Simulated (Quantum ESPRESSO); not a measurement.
## Run report: Ta2H3, relaxation of cell and atoms (part 2 of 2)

Continued. System: Ta2H3 (5 atoms in the cell). Method: Kohn-Sham DFT of a periodic cell, rPW86PBE with rVV10, GBRV 1.5 PBE, no spin polarisation (Quantum ESPRESSO 7.5); cutoff 612.26 eV, 4×4×3 k-mesh, Gaussian smearing of 0.1 eV. The structure was made by swapping elements on the sites of another compound; it need not be a known phase.

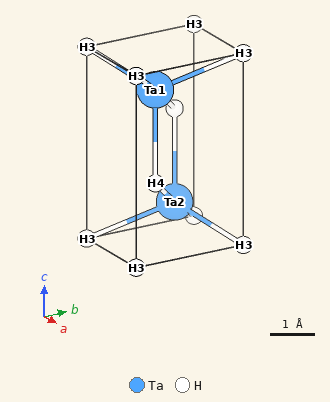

Figure 1. The input geometry (ball-and-stick view of the cell of the calculation, seen slightly off an axis; atoms are numbered from 1 in the order of the input). An atom can appear more than once, as a periodic image.

The program's output, continued
```
     NEW-OLD atomic charge density approx. for the potential
     New effective cutoffs (rho, wfc):  359.45   44.92

     negative rho (up, down):  1.967E-01 0.000E+00

     Self-consistent Calculation

     iteration #  1     ecut=    45.00 Ry     beta= 0.50
     Davidson diagonalization with overlap
     ethr =  1.00E-06,  avg # of iterations =  9.6

     negative rho (up, down):  1.957E-01 0.000E+00

     total energy              =    -287.43397305 Ry
     estimated scf accuracy    <       0.02276713 Ry

[... 111 further cycles ...]
     iteration #  2     ecut=    45.00 Ry     beta= 0.50
     Davidson diagonalization with overlap
     ethr =  6.49E-04,  avg # of iterations =  1.0

     negative rho (up, down):  1.959E-01 0.000E+00

     total energy              =    -287.58450294 Ry
     estimated scf accuracy    <       0.06690875 Ry

     iteration #  3     ecut=    45.00 Ry     beta= 0.50
     Davidson diagonalization with overlap
     ethr =  2.31E-04,  avg # of iterations =  2.0

     negative rho (up, down):  1.981E-01 0.000E+00

     total energy              =    -287.59596994 Ry
     estimated scf accuracy    <       0.00096308 Ry

     iteration #  4     ecut=    45.00 Ry     beta= 0.50
     Davidson diagonalization with overlap
     ethr =  3.32E-06,  avg # of iterations =  2.7

     negative rho (up, down):  1.995E-01 0.000E+00

     total energy              =    -287.59601008 Ry
     estimated scf accuracy    <       0.00019471 Ry

     iteration #  5     ecut=    45.00 Ry     beta= 0.50
     Davidson diagonalization with overlap
     ethr =  6.71E-07,  avg # of iterations =  2.1

     negative rho (up, down):  1.992E-01 0.000E+00

     total energy              =    -287.59604556 Ry
     estimated scf accuracy    <       0.00000544 Ry

     iteration #  6     ecut=    45.00 Ry     beta= 0.50
     Davidson diagonalization with overlap
     ethr =  1.87E-08,  avg # of iterations =  1.9

     negative rho (up, down):  1.992E-01 0.000E+00

     total energy              =    -287.59604559 Ry
     estimated scf accuracy    <       0.00000106 Ry

     iteration #  7     ecut=    45.00 Ry     beta= 0.50
     Davidson diagonalization with overlap
     ethr =  3.65E-09,  avg # of iterations =  2.0

     negative rho (up, down):  1.992E-01 0.000E+00

     total energy              =    -287.59604578 Ry
     estimated scf accuracy    <       0.00000003 Ry

     iteration #  8     ecut=    45.00 Ry     beta= 0.50
     Davidson diagonalization with overlap
     ethr =  1.14E-10,  avg # of iterations =  2.7

     negative rho (up, down):  1.992E-01 0.000E+00

     total energy              =    -287.59604579 Ry
     estimated scf accuracy    <          7.9E-09 Ry

     iteration #  9     ecut=    45.00 Ry     beta= 0.50
     Davidson diagonalization with overlap
     ethr =  2.72E-11,  avg # of iterations =  2.0

     negative rho (up, down):  1.992E-01 0.000E+00

     total energy              =    -287.59604579 Ry
     estimated scf accuracy    <          5.0E-10 Ry

     iteration # 10     ecut=    45.00 Ry     beta= 0.50
     Davidson diagonalization with overlap
     ethr =  1.72E-12,  avg # of iterations =  2.1

     negative rho (up, down):  1.992E-01 0.000E+00

     total energy              =    -287.59604579 Ry
     estimated scf accuracy    <          1.5E-11 Ry

     iteration # 11     ecut=    45.00 Ry     beta= 0.50
     Davidson diagonalization with overlap
     ethr =  1.00E-13,  avg # of iterations =  2.0

     negative rho (up, down):  1.992E-01 0.000E+00

     End of self-consistent calculation

          k = 0.0000 0.0000 0.0000 (  1535 PWs)   bands (ev):

   -51.4808 -51.4447 -18.3493 -17.7844 -17.5553 -17.5553 -17.4942 -17.4942
     5.2195   9.4154  10.4611  15.5490  16.4782  16.4782  17.0995  17.0995
    18.4192  18.4192  19.6241  20.3875  20.3875  22.4271

          k =-0.0000-0.0000 0.2238 (  1528 PWs)   bands (ev):

   -51.4759 -51.4496 -18.2404 -17.9015 -17.5465 -17.5465 -17.5031 -17.5031
     5.9529   7.8302  11.7570  14.1427  16.3820  16.3820  16.8667  16.8667
    19.0833  19.0833  19.7918  20.2313  20.2313  23.4381

          k = 0.0000 0.3480 0.0000 (  1517 PWs)   bands (ev):

   -51.4543 -51.4275 -18.2285 -17.9162 -17.8308 -17.7774 -17.6452 -17.5565
     6.7999   9.6338  10.5767  14.5599  15.5129  15.8648  17.0992  17.2126
    18.3386  18.8570  20.7493  21.3253  21.9542  22.5260

          k = 0.0000 0.3480 0.2238 (  1520 PWs)   bands (ev):

   -51.4506 -51.4311 -18.1717 -17.9745 -17.8428 -17.7668 -17.6323 -17.5695
     7.1994   9.1265  10.6795  14.5283  14.5792  15.8010  17.6293  17.8991
    18.2592  19.0977  20.3010  20.4021  22.0256  23.0021

          k =-0.0000-0.6959-0.0000 (  1520 PWs)   bands (ev):

   -51.4248 -51.4130 -18.2390 -18.1660 -18.0243 -17.8596 -17.7301 -17.6217
     8.8384   8.9292  11.0853  13.1359  14.0224  16.2011  16.4770  20.2388
    20.5722  20.8088  21.5660  21.8980  23.0522  23.2149

          k =-0.0000-0.6959 0.2238 (  1536 PWs)   bands (ev):

   -51.4232 -51.4146 -18.2705 -18.2151 -17.9468 -17.8544 -17.7146 -17.6376
     8.2152   9.9959  10.9824  12.4214  14.0192  16.4513  17.0982  19.0664
    19.7921  20.6878  21.6165  21.8448  23.1935  23.8148

          k = 0.3013 0.5219 0.0000 (  1516 PWs)   bands (ev):

   -51.4249 -51.4129 -18.1212 -18.0687 -18.0226 -17.8547 -17.8326 -17.7571
     8.8819   9.6032  10.3895  14.1083  15.0010  15.2004  16.2310  18.1733
    19.4313  19.6708  21.6038  22.8250  23.0107  23.4949

          k = 0.3013 0.5219 0.2238 (  1529 PWs)   bands (ev):

   -51.4232 -51.4146 -18.1589 -18.1264 -17.9498 -17.8704 -17.7943 -17.7553
     8.9597   9.4582  10.6398  13.9454  14.3184  15.2711  16.4537  17.9973
    18.9675  20.9121  21.2014  22.2179  23.5598  23.9753

          k = 0.0000 0.3480-0.2238 (  1520 PWs)   bands (ev):

   -51.4506 -51.4311 -18.1670 -17.9895 -17.8167 -17.7827 -17.6324 -17.5693
     7.4098   8.6139  11.0260  14.2415  15.1567  15.5430  17.3275  18.1170
    18.3626  19.0544  20.1810  20.2652  21.9842  24.0818

     the Fermi energy is    16.9113 ev

!    total energy              =    -287.59604579 Ry
     estimated scf accuracy    <          7.4E-13 Ry
     smearing contrib. (-TS)   =      -0.00031917 Ry
     internal energy E=F+TS    =    -287.59572662 Ry

     The total energy is F=E-TS. E is the sum of the following terms:
     one-electron contribution =     -39.16034561 Ry
     hartree contribution      =      32.11985391 Ry
     xc contribution           =     -87.04387455 Ry
     ewald contribution        =    -193.51136037 Ry

     convergence has been achieved in  11 iterations

     negative rho (up, down):  1.992E-01 0.000E+00

     Forces acting on atoms (cartesian axes, Ry/au):

     atom    1 type  1   force =     0.00000000    0.00000000   -0.00015402
     atom    2 type  1   force =    -0.00000000   -0.00000000    0.00015402
     atom    3 type  2   force =     0.00000000    0.00000000    0.00000000
     atom    4 type  2   force =    -0.00000000   -0.00000000    0.00001967
     atom    5 type  2   force =     0.00000000   -0.00000000   -0.00001967

     Total force =     0.000220     Total SCF correction =     0.000003

     Computing stress (Cartesian axis) and pressure

     negative rho (up, down):  1.992E-01 0.000E+00
          total   stress  (Ry/bohr**3)                   (kbar)     P=       -3.50
  -0.00005207  -0.00000000   0.00000000           -7.66       -0.00        0.00
  -0.00000000  -0.00005207   0.00000000           -0.00       -7.66        0.00
   0.00000000   0.00000000   0.00003272            0.00        0.00        4.81

=------------------------------------------------------------------------------=
   JOB DONE.
=------------------------------------------------------------------------------=
```

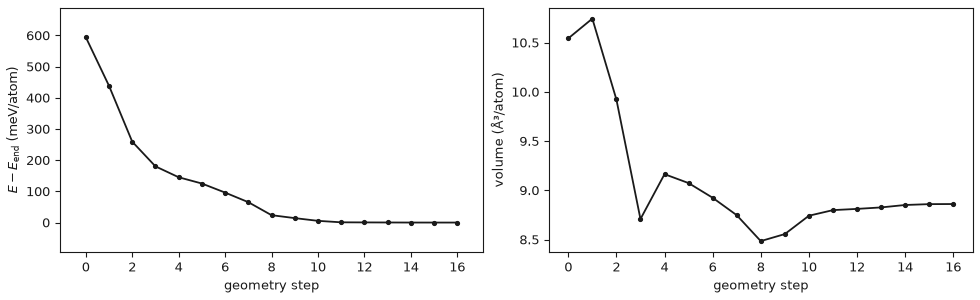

Figure 2. Progress of the relaxation, step by step (steps are counted from 0).

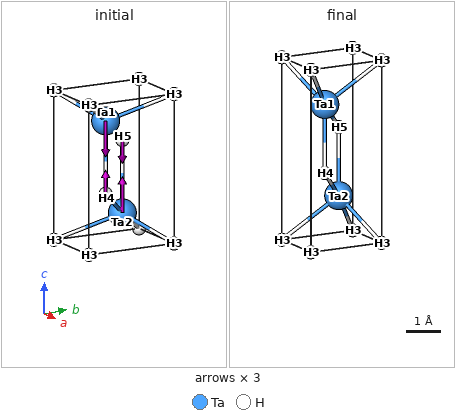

Figure 3. Before (left) and after (right) the relaxation, at one scale (ball-and-stick view of the cell of the calculation, seen slightly off an axis). The pink arrows give the displacements (without the part carried along by the change of the cell), magnified 3 times. Over 16 geometry steps the energy falls by 594 meV per atom. The largest force component goes from 5 to 0.0018 eV/Å. The largest moves relative to the cell, 0.37 Å, are those of Ta1 and Ta2. By element the largest moves are Ta 0.37 Å, H 0.24 Å. The volume changes by −16.0 %, with a = b 3.682 → 3.055 Å (−17.0 %), c 4.490 → 5.483 Å (+22.1 %). Among the contacts that change: Ta1–H4 2.301 → 3.423 Å, Ta1–Ta1 3.682 → 3.055 Å, Ta1–Ta2 2.580 → 3.080 Å, Ta1–H5 2.285 → 1.979 Å. Near contacts open: Ta1–H4 (2.30 → 3.42 Å), Ta2–H5 (2.30 → 3.42 Å). Among the angles that change: Ta1–H3–Ta1 110.0° → 89.5°, Ta1–H3–Ta2 70.0° → 90.5°, Ta1–H5–Ta1 107.3° → 101.0°. The space group stays P-3m1 (No. 164). (Atoms are counted from 1 in the order of the input.)

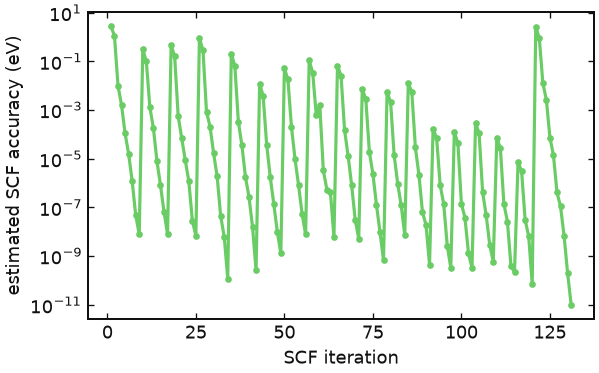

Figure 4. Convergence of the self-consistent field: estimated SCF accuracy against the iteration. The field takes 131 iterations in all.

This output came from the following input.

The input
```
&CONTROL
  calculation = 'vc-relax'
  prefix = 'pwscf'
  outdir = './tmp'
  pseudo_dir = './pseudo'
  tprnfor = .true.
  tstress = .true.
  disk_io = 'low'
  nstep = 40
  forc_conv_thr = 0.0004
  etot_conv_thr = 1d-05
/
&SYSTEM
  ibrav = 0
  nat = 5
  ntyp = 2
  ecutwfc = 45
  ecutrho = 360
  nbnd = 22
  input_dft = 'rvv10'
  occupations = 'smearing'
  smearing = 'gaussian'
  degauss = 0.00734986
/
&ELECTRONS
  conv_thr = 1d-09
  electron_maxstep = 120
  mixing_beta = 0.5
  mixing_mode = 'local-TF'
/
&IONS
  ion_dynamics = 'bfgs'
/
&CELL
  cell_dynamics = 'bfgs'
  press = 0
  press_conv_thr = 0.3
/
ATOMIC_SPECIES
Ta   180.9479 ta_pbe_v1.uspp.F.UPF
H      1.0080 h_pbe_v1.4.uspp.F.UPF
CELL_PARAMETERS bohr
   6.9576841257    0.0000000000    0.0000000000
  -3.4788420629    6.0255312102    0.0000000000
   0.0000000000    0.0000000000    8.4856687844
ATOMIC_POSITIONS bohr
Ta     3.4788420977    2.0085103833    7.1039503911
Ta    -0.0000000348    4.0170208269    1.3817183933
H      0.0000000000    0.0000000000    0.0000000000
H      3.4788420977    2.0085103833    2.9672191891
H     -0.0000000348    4.0170208269    5.5184495954
K_POINTS automatic
4 4 3 0 0 0
```

Launched with:
```bash
OMP_NUM_THREADS=1 pw.x -in pw.in > pw.out
```

Key numbers

| quantity | value |
| --- | --- |
| outcome | converged |
| space group (tolerance 0.01 Å) | P-3m1 (164) |
| electrons treated | 29 |
| free energy | −3912.9435 eV |
| Fermi energy | 16.911 eV |
| gap on the k-point mesh | none (metallic) |
| pressure | −0.35 GPa |
| final volume | 44.30 Å³ |
| largest force (length of the vector) at the end | 0.004 eV/Å |
| final cell | a = 3.055 Å, b = 3.055 Å, c = 5.483 Å, α = 90.00°, β = 90.00°, γ = 120.00° |
| hardware | 1 thread of Intel Xeon (Granite Rapids), 16 GiB of memory available, shared host |
| wall time | 3.5 min |
| peak memory | 0.32 GiB |

Notes

Settings noted for this run: mixing_mode set to local-TF. Further notes kept with the run: potentials made for another functional. Notes on the run: negative rho. Points of doubt noted for this run: coarse mesh; potentials made for another functional. Spin–orbit coupling is left out, which matters for Ta. The k-point mesh may be coarse for a cell of this size, so the results may not be converged.
